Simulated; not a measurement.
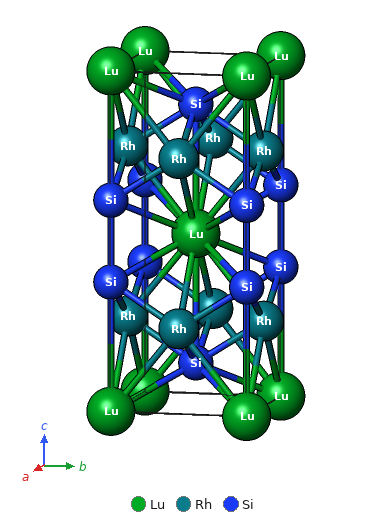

Ball-and-stick drawing of the structure, looking slightly off an axis. The conventional unit cell is outlined; an atom on or near a face, edge or corner is repeated at each equivalent position.

LuSi2Rh2, ThCr₂Si₂ type, space group I4/mmm (No. 139), a = 4.031 Å, b = 4.031 Å, c = 9.912 Å, α = 90.00°, β = 90.00°, γ = 90.00°. Its origin is a structure type known for this compound. Earlier steps of the study, as a rule a relaxation of our own, may have changed the cell and positions, so they can lie some per cent off the listed ones. An electronic-structure calculation with the program was run on it.

This one geometry was computed with an electronic-structure code (DFT, plane waves, PAW) at four levels of theory: r2SCAN, PBEsol, LDA and PBE with spin-orbit coupling.

Which level gives the highest pressure at this volume, and what does that say about its equilibrium volume?

Highest: PBE with spin-orbit coupling (-0.1 GPa), which points to the largest equilibrium volume. Lowest, with the smallest volume: LDA (-9.4 GPa). Levels within 0.5 GPa of each other can't be told apart.

How does the band gap change with the level of theory?

All levels give a metal.

Collect the results in a table.

| level | cutoff (eV) | k-mesh of the run's cell | gap (eV) | pressure (GPa) |
| --- | --- | --- | --- | --- |
| r2SCAN | 500 | 10×10×10 | metal | -3.2 |
| PBEsol | 420 | 10×10×10 | metal | -5.4 |
| LDA | 420 | 10×10×10 | metal | -9.4 |
| PBE with spin-orbit coupling | 420 | 10×10×10 | metal | -0.1 |

Gaps are taken on the k-mesh, the band path or extra points of each run.

Wall-clock times with 5 atoms in the input: LDA single point, 6.7 s; PBEsol single point, 7.1 s; r2SCAN single point, 17 s; PBE single point with spin-orbit coupling, 79 s. They ran on 4 threads of Arm Neoverse V2. Launch command: `dft run input.yaml --threads 4 --pin off --max-ram 7168MiB --backend cpu --events-out ev --progress --plain --runs-dir out`. The times give a sense of scale, and aren't a controlled comparison. The hosts were shared with other jobs. The program was a development build.
